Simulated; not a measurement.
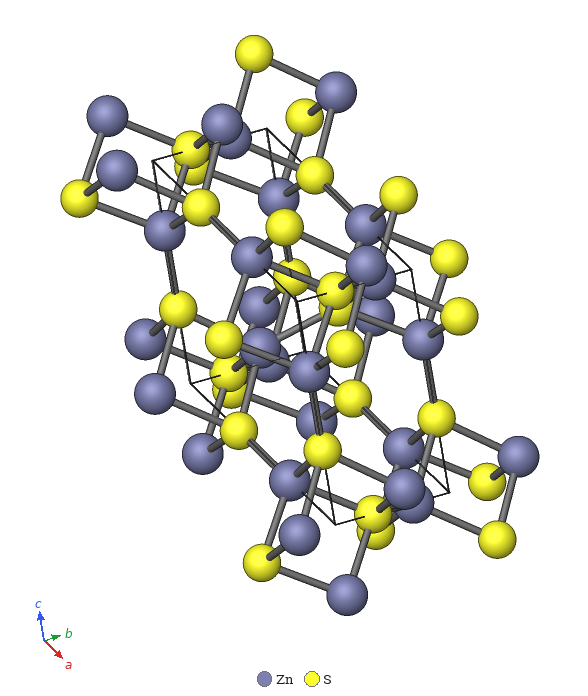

This ball-and-stick model is shown slightly off an axis. The simulation cell is drawn as a box. Bonds that leave the box are completed with the atoms at their other ends.

```yaml
crystal:
  lattice:
    - [-3.71539, 3.71539, 3.71539]
    - [3.71539, -3.71539, 3.71539]
    - [3.71539, 3.71539, -3.71539]
  atoms:
    - { symbol: Zn, position: [0.31445, 0.31445, 0.31445] }
    - { symbol: Zn, position: [0.00000, 0.00000, 0.68555] }
    - { symbol: Zn, position: [0.00000, 0.68555, 0.00000] }
    - { symbol: Zn, position: [0.68555, 0.00000, 0.00000] }
    - { symbol: S, position: [0.66720, 0.66720, 0.66720] }
    - { symbol: S, position: [0.00000, 0.00000, 0.33280] }
    - { symbol: S, position: [0.00000, 0.33280, 0.00000] }
    - { symbol: S, position: [0.33280, 0.00000, 0.00000] }
```

Level of theory and settings: DFT PBE, scalar-relativistic, plane waves, PAW, an energy cutoff of 420 eV, k-point mesh 6×6×6, Gaussian smearing of 0.02 eV, no spin polarisation.

### How charged are the atoms, by the Bader scheme?

Zn +0.91 e; S -0.91 e.

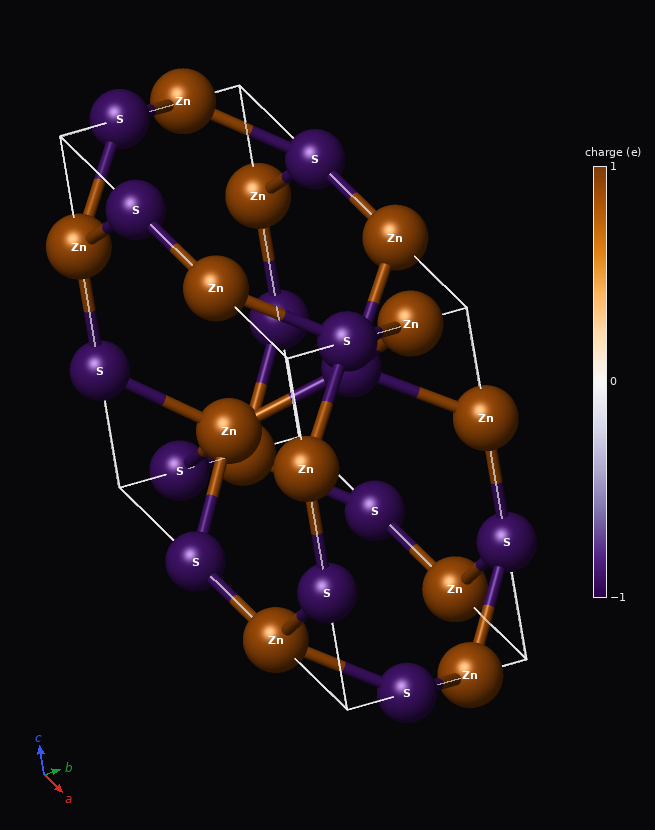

The atoms coloured by those charges.

The initial geometry was a structure type filled with these elements by a generator (whether the compound takes this form wasn't checked). Earlier steps of the study may have refined or changed the cell and positions. The program was used for an electronic-structure calculation on it.

Timing: the PBE single point behind this (8 atoms in its input) took 2.8 min on one thread of Arm Neoverse V2, with a peak memory of 0.75 GiB. The command was `dft run input.yaml --threads 1 --pin off --max-ram 2560MiB --backend cpu --events-out ev --progress --plain --runs-dir out`. The host was shared, so the time is rough. The program was a development build.
